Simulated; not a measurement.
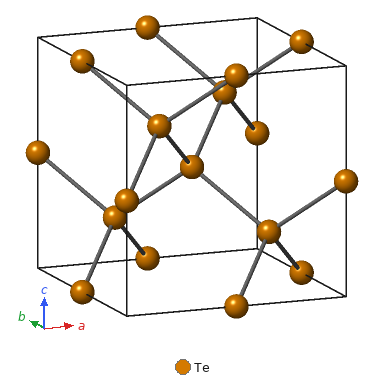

System: Te, space group Fd-3m (No. 227). The picture shows the conventional cell.

Starting cell:
```
Te
1.0
     0.00000    3.68737    3.68737
     3.68737    0.00000    3.68737
     3.68737    3.68737    0.00000
Te
2
Direct
  0.12500 0.12500 0.12500
  0.87500 0.87500 0.87500
```

How it was computed, with an electronic-structure code: plane-wave DFT, scalar-relativistic PAW made under PBE with cores redone for the functional, no dispersion; the given relaxed cell is scaled uniformly, energy at zero smearing counts from the unscaled cell, pressure at the given Fermi-Dirac smearing is positive in compression. Level: BLYP, no spin polarisation.

| setting | value |
| --- | --- |
| wave cutoff | 420 eV |
| smearing width | 0.1 eV |
| k mesh | 8×8×8 |

V(given) is 50.14 Å³/atom.

Predict the energy change per atom and pressure against V/V(given). The V/V(given) takes the values 0.88, 0.92, 0.96, 1.00, 1.04, 1.08, 1.12.

A third-order Birch–Murnaghan fit gives V0 = 50.17 Å³/atom, B0 = 21.9 GPa and B′ = 4.4. The energy change per atom is 62.88 meV at V/V(given) 0.88 and 39.75 meV at 1.12; the lowest computed point is at V/V(given) 1.00 (0.00 meV). The pressure falls from 3.75 GPa at V/V(given) 0.88 to −1.88 GPa at 1.12, and changes sign near 1.00.

```
V/V(given)  energy change per atom (meV)  pressure (GPa)
      0.88                         62.88            3.75
      0.92                         26.00            2.24
      0.96                          6.14            1.02
      1.00                          0.00            0.04
      1.04                          4.93           -0.75
      1.08                         18.78           -1.38
      1.12                         39.75           -1.88
```

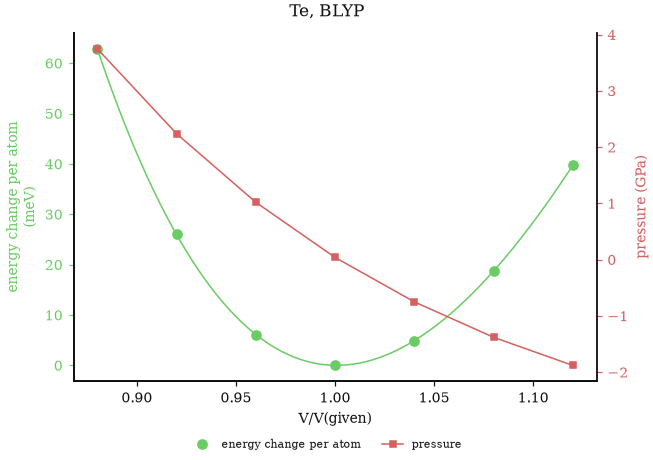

Time and hardware: 7 timed runs behind this (BLYP equation of state; inputs of 2 atoms) took 1.2 to 1.8 s of wall time each (median 1.4 s), on 2 threads of Intel Xeon Platinum 8488C (Sapphire Rapids). Launch command: `dft run input.yaml --threads 2 --pin off --max-ram 5120MiB --backend cpu --events-out ev --progress --plain --runs-dir out`. The hosts were shared, and the program was a development build.
